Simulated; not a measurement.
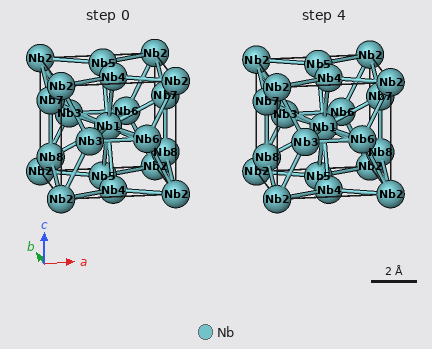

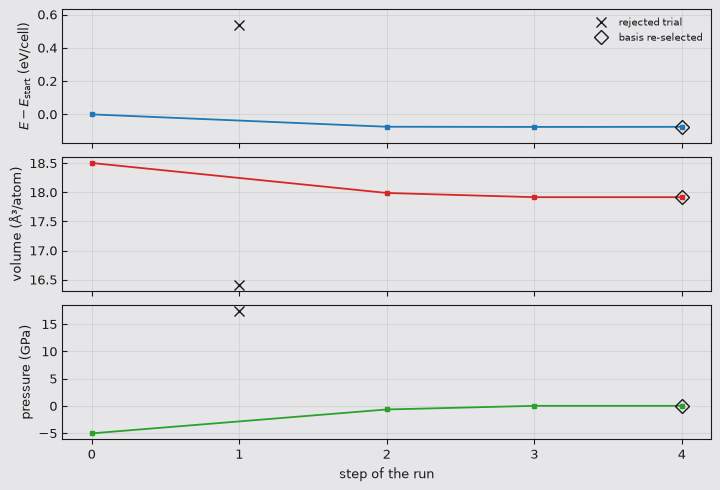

First and last geometry of a relaxation of crystalline Nb (built on the beta-tungsten (A15)_223 type) (coarse preliminary run), with the history of the run. Style: ball-and-stick. Shown: the cell of the calculation, slightly off an axis.

Case: beta-tungsten (A15) type (Pm-3n, No. 223).

These are results of an electronic-structure code, DFT PBEsol, scalar-relativistic, plane waves, PAW, not measurements. (plane-wave cutoff 420 eV; k-point mesh 4 × 4 × 4; occupations gaussian; smearing width 0.1 eV; no spin polarisation; cell and atoms relaxed; force threshold 0.04 eV/Å; at most 70 steps)

Read the history and describe the run.

It converged. The energy falls by 75.0 meV per cell of the calculation in 2 accepted moves (4 points after the start). All forces vanish by symmetry, so only the cell relaxes. Pressure: −5.01 GPa at the start and 0.03 GPa at the end. The line search rejected the trial step at point 1 of the run, counted from 0. At 1 point the geometry stayed and the basis and grid were re-selected for the new cell (energy shift of 0.7 meV per cell of the calculation at most each time). No atom moves by more than 0.005 Å relative to the cell. The drawn cell changes as follows: a = b = c 5.290 → 5.233 Å (−1.1 %); the volume changes by −3.2 %. Among the contacts that change: Nb3–Nb4 3.239 → 3.205 Å, Nb1–Nb3 2.957 → 2.926 Å, Nb3–Nb6 2.645 → 2.617 Å. The space group stays Pm-3n (No. 223).

The PBEsol cell relaxation behind this (8 atoms in its input) took 67 s (wall time) on one thread (processor not recorded). The program was a development build.
